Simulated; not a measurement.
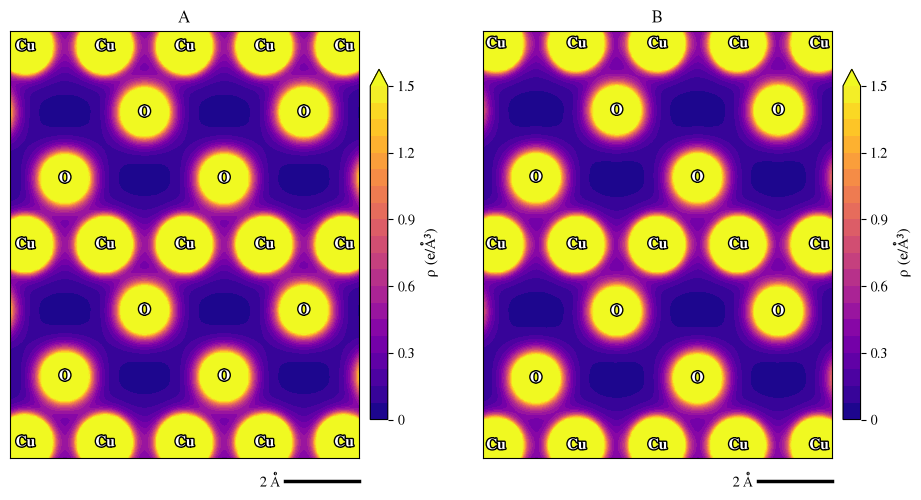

CuO. The valence electron density of two cells that differ in size, on the (110) plane of each (indices in the axes of the calculation cell), at one length scale and on one colour scale; one has 9.1 and the other 9.5 Å³ an atom.

All numbers below come from Kohn-Sham DFT of a periodic cell, PBE, built-in PAW.

Core electrons are frozen (PAW), and the valence fields are smoothed inside the atomic spheres.

The larger cell:

```
CELL_PARAMETERS angstrom
3.15819 0.00000 0.00000
-1.57910 2.73508 0.00000
0.00000 0.00000 4.40175
ATOMIC_POSITIONS crystal
Cu 0.00000 0.00000 0.00000
Cu 0.00000 0.00000 0.50000
O 0.33333 0.66667 0.25000
O 0.66667 0.33333 0.75000
```

The smaller cell: a = 3.115 Å, b = 3.115 Å, c = 4.341 Å, α = 90.00°, β = 90.00°, γ = 120.00°.

Which is the denser cell? Describe the effect of the change.

Answer. Panel A is the smaller cell, by 4 % in volume. From the larger cell to the smaller, Cu–Cu goes from 2.20 to 2.17 Å, and the density at its midpoint from 0.42 to 0.48 e/Å³; Cu–O goes from 2.13 to 2.10 Å, and the density at its midpoint from 0.44 to 0.47 e/Å³; the pressure goes from 10 to 20 GPa.

Time and hardware: of two timed runs behind this (PBE single point; inputs of 4 atoms), the shorter took 1.8 s of wall time and the longer 1.9 s, on 2 threads of Intel Xeon Platinum 8488C (Sapphire Rapids). The hosts were shared, and the program was a development build.
